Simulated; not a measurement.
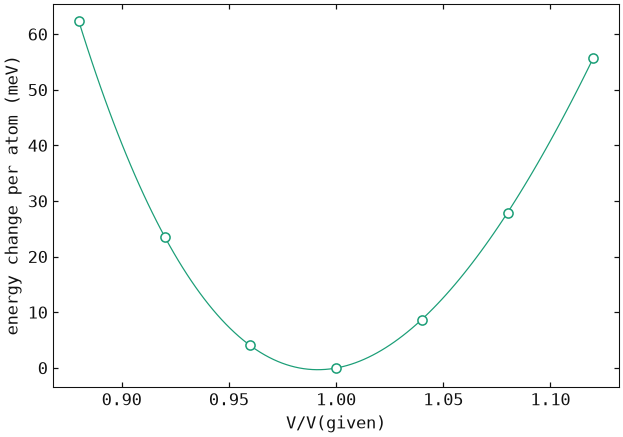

The plot gives the computed energy change per atom against V/V(given) for V, space group Fd-3m (No. 227).

Starting cell:
```
CELL_PARAMETERS angstrom
0.00000 2.59892 2.59892
2.59892 0.00000 2.59892
2.59892 2.59892 0.00000
ATOMIC_POSITIONS crystal
V 0.12500 0.12500 0.12500
V 0.87500 0.87500 0.87500
```

Calculation: plane-wave DFT, scalar-relativistic PAW made under PBE with cores redone for the functional, no dispersion; the given relaxed cell is scaled uniformly, energy at zero smearing counts from the unscaled cell, pressure at the given Fermi-Dirac smearing is positive in compression. Level: PBEsol, no spin polarisation.

wave cutoff 420 eV; smearing width 0.1 eV; k mesh 12×12×12.

V(given) is 17.55 Å³/atom.

This calculation gives: equilibrium volume 17.40 Å³/atom and bulk modulus 75.1 GPa.

Now the level changes from PBEsol to RPBE, each curve being scaled from that level's own relaxed cell. The second calculation uses k mesh 11×11×11. How do these quantities change?

The equilibrium volume rises from 17.40 to 19.36 Å³/atom (+11 %) and the bulk modulus falls from 75.1 to 58.0 GPa (−23 %).

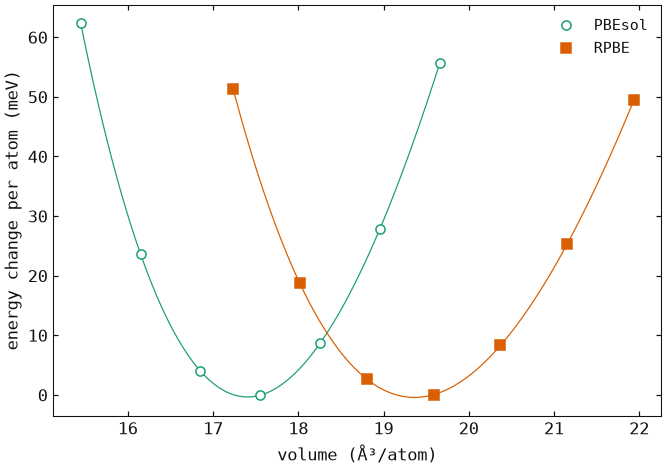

The two results together.

V0 and the bulk modulus come from third-order Birch–Murnaghan fits.

Wall time of the runs with 2 atoms in the input: PBEsol equation of state (7 runs), 0.83 to 1.6 s each on 2 threads of Arm Neoverse V2; RPBE equation of state (7 runs), 1.3 to 2.4 s each on 2 threads of Arm Neoverse V1. This isn't a like-for-like benchmark. The hosts were shared with other jobs. The program was a development build.
